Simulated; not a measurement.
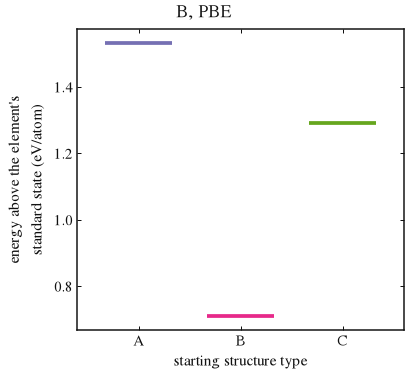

The picture above shows the energy above the element's standard state of each starting structure type for B. The labels are replaced by letters. In alphabetical order the cases are: beta-tungsten (A15); dhcp; simple hexagonal.

Method: a formula put on the sites of a structure type, uncorrected energy per atom over the elements' standard states (H N O F Cl as gases), plane-wave PAW DFT, cell and atoms relaxed at 0 K and 0 GPa, spin start parallel or as listed, metals to 4 meV/atom. Level: PBE, no spin polarisation.

- wave cutoff: 420 eV

The names give the starting types; a cell can relax into another structure.

Which letter stands for which starting structure type?

A: beta-tungsten (A15) (1.532 eV/atom); B: simple hexagonal (0.709 eV/atom); C: dhcp (1.290 eV/atom).

Limits of the calculation: weakly bound, no dispersion correction.

Time and hardware: 3 timed runs behind this (PBE cell relaxation) needed 6.3 to 31 s of wall time each, on one thread (processor not recorded). The program was a development build.
